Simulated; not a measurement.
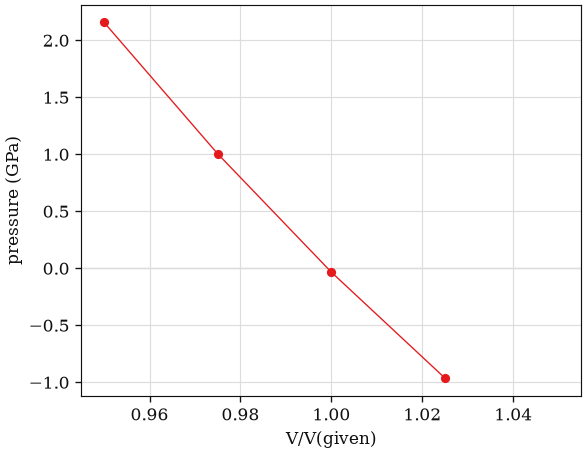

Plotted: pressure against V/V(given) for Y, space group Fm-3m (No. 225).

Structure:
```
Y
1.0
     0.00000    2.53192    2.53192
     2.53192    0.00000    2.53192
     2.53192    2.53192    0.00000
Y
1
Direct
  0.00000 0.00000 0.00000
```

How it was computed, with an electronic-structure code: periodic Kohn-Sham DFT of a crystal at fixed atoms, scaled to the stated factor times the given cell; pressure positive in compression. Level: PBE.

method frozen-core PAW; relativity scalar; k mesh 12×12×12; occupations Fermi–Dirac; smearing width 0.03 eV; wave cutoff 420 eV; PAW set soft_2.

V(given) is 32.46 Å³/atom.

The point at V/V(given) 1.050 is left out of the plot. What does the calculation give there?

| V/V(given) | pressure (GPa) |
| --- | --- |
| 1.050 | −1.798 |

Timing: 5 timed runs behind this needed 1.6 to 7 s of wall time each (median 1.7 s), on one thread (processor not recorded). The program was a development build.
